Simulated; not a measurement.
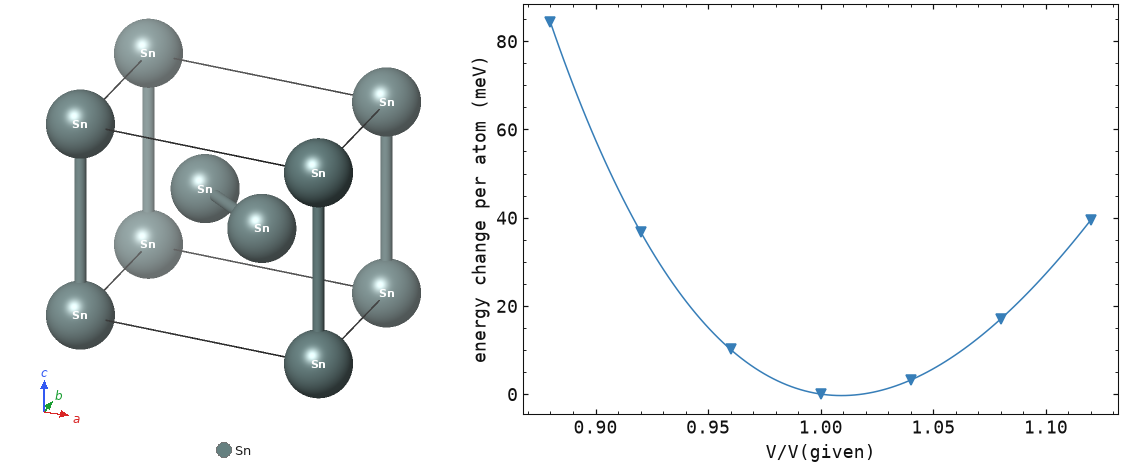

The plot gives the computed energy change per atom against V/V(given) for Sn, space group P6/mmm (No. 191). The conventional cell is drawn beside the plot.

Starting cell:
```xyz
3
Lattice="5.4095 0.0000 0.0000 -2.7048 4.6848 0.0000 0.0000 0.0000 3.2984" Properties=species:S:1:pos:R:3 pbc="T T T"
Sn    0.0000    0.0000    0.0000
Sn    0.0000    3.1232    1.6492
Sn    2.7048    1.5616    1.6492
```

Method: plane-wave DFT, scalar-relativistic PAW made under PBE with cores redone for the functional, no dispersion; the given relaxed cell is scaled uniformly, energy at zero smearing counts from the unscaled cell, pressure at the given Fermi-Dirac smearing is positive in compression. Level: PBE, no spin polarisation.

```tsv
setting	value
wave cutoff	420 eV
smearing width	0.1 eV
k mesh	8×8×11
```

V(given) is 27.86 Å³/atom.

This calculation gives: equilibrium volume 28.12 Å³/atom and bulk modulus 45.7 GPa.

Now the level changes from PBE to r2SCAN, each curve being scaled from that level's own relaxed cell. The second calculation uses wave cutoff 500 eV. How do these quantities change?

The equilibrium volume falls from 28.12 to 27.35 Å³/atom (−2.7 %) and the bulk modulus rises from 45.7 to 49.7 GPa (+8.8 %).

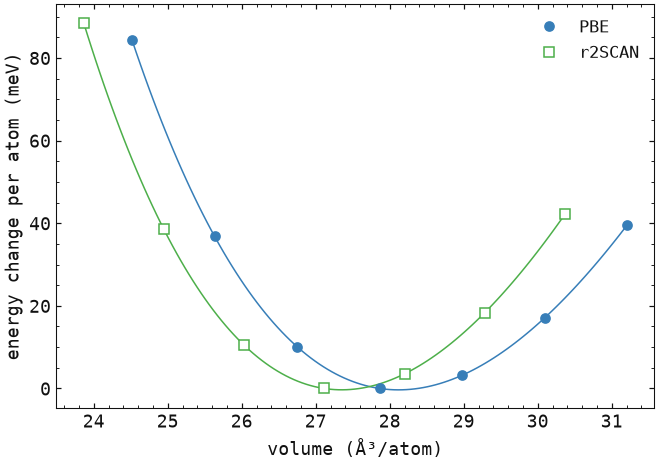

The two results together.

V0 and the bulk modulus come from third-order Birch–Murnaghan fits.

Wall times with 3 atoms in the input: PBE equation of state (7 runs), 11 to 14 s each; r2SCAN equation of state (7 runs), 21 to 33 s each. They ran on one thread of Intel Xeon Platinum 8259CL (Skylake/Cascade Lake). Launch command: `dft run input.yaml --threads 1 --pin off --max-ram 3584MiB --backend cpu --events-out ev --progress --plain --runs-dir out`. This isn't a like-for-like benchmark. The hosts were shared, so the times are rough. The program was a development build.
